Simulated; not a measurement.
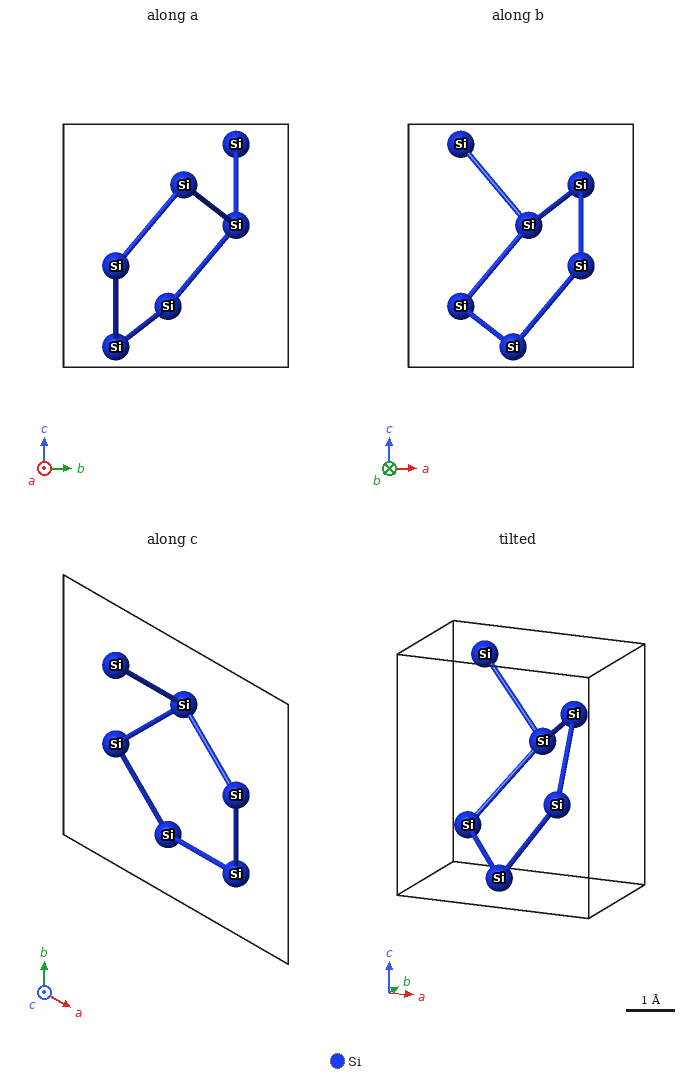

Crystal structure, ball-and-stick style, seen along the a axis, along the b axis, along the c axis and slightly off an axis. The frame is the conventional unit cell; atoms at its boundary are shown with their periodic copies.

Lattice parameters: a = 5.4774 Å, b = 5.4774 Å, c = 5.1249 Å, α = 90.000°, β = 90.000°, γ = 120.000°.

**Turn the picture into a CIF in P1 with every atom of the cell, with free fractional coordinates to two decimals.**

```cif
data_structure
_symmetry_space_group_name_H-M 'P 1'
_symmetry_Int_Tables_number 1
_cell_length_a 5.4774
_cell_length_b 5.4774
_cell_length_c 5.1249
_cell_angle_alpha 90.000
_cell_angle_beta 90.000
_cell_angle_gamma 120.000
_cell_volume 133.16
loop_
_atom_site_label
_atom_site_type_symbol
_atom_site_fract_x
_atom_site_fract_y
_atom_site_fract_z
_atom_site_occupancy
Si1 Si 0.23 0.47 0.25 1
Si2 Si 0.53 0.77 0.5833 1
Si3 Si 0.23 0.77 0.9167 1
Si4 Si 0.77 0.53 0.75 1
Si5 Si 0.47 0.23 0.0833 1
Si6 Si 0.77 0.23 0.4167 1
```

Provenance: a structure type filled with this element by a generator (whether the element takes this form wasn't checked). What is shown is the relaxed result from DFT PBE, scalar-relativistic, plane waves, PAW.

Timing: the PBE cell relaxation behind this (6 atoms in its input) took 17 s on one thread of Arm Neoverse V2, with a peak memory of 0.33 GiB. Launch command: `dft run input.yaml --threads 1 --pin off --max-ram 2560MiB --backend cpu --events-out ev --progress --plain --runs-dir out`. The host was shared, and the program was a development build.
